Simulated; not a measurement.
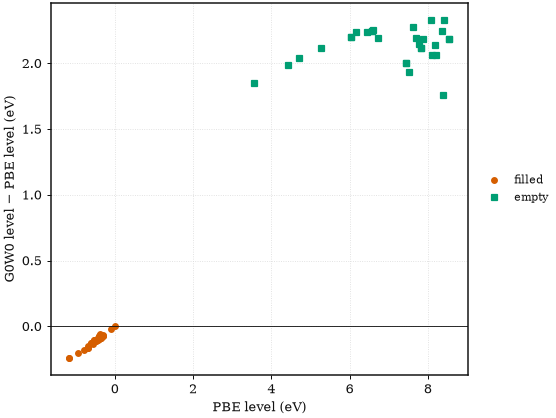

Change of each level from PBE to G0W0 against its PBE energy, both sets counted from their own valence top.

System: wurtzite MgO, space group P6_3mc (No. 186), 4 atoms in the cell, relaxed with r2SCAN; a = 3.288 Å, c = 5.034 Å (hexagonal axes). Starting point: PBE, built-in PAW set, no spin polarisation, no spin-orbit coupling, 6×6×4 k mesh, 420 eV cutoff, fixed occupations. Many-body step: G0W0 with empty bands 76, screening cutoff 80 eV and frequency treatment contour deformation.

### By how much does the gap open?

Over the k points that were corrected, the smallest gap goes from 3.56 eV in PBE (direct at Γ) to 5.40 eV in G0W0 (direct at Γ), a change of +1.84 eV (+52 %).

### Is the correction a rigid shift of the empty levels?

Counted from the valence top, the lowest empty level moves by +1.84 eV at Γ, +2.20 eV at A and +2.00 eV at L; over the 17 points that were corrected the shifts run from +1.76 to +2.25 eV: a spread of 0.49 eV on a mean of 2.10 eV, so one scissor shift describes this level only roughly. The top filled level also moves against the valence top, by −0.24 eV at K.

### What are the quasiparticle weights at the band edges?

The quasiparticle weight (renormalisation factor) lies between 0.76 and 0.84 for the top filled and first empty levels.

| k point | PBE direct gap (eV) | G0W0 direct gap (eV) |
| --- | --- | --- |
| Γ | 3.56 | 5.41 |
| A | 6.56 | 8.86 |
| L | 8.13 | 10.30 |

The usual form of MgO is rocksalt. Bands, cutoffs and mesh are finite, so these values aren't at the basis limit.

Timing: the run behind this (4 atoms in its input) needed 44 s on 2 threads of Arm Neoverse V1, with a peak memory of 0.33 GiB. The command was `dft run input.yaml --threads 2 --pin off --max-ram 3686MiB --backend cpu --events-out ev --progress --plain --runs-dir out`. The host was shared, so the time is rough. The program was a development build.
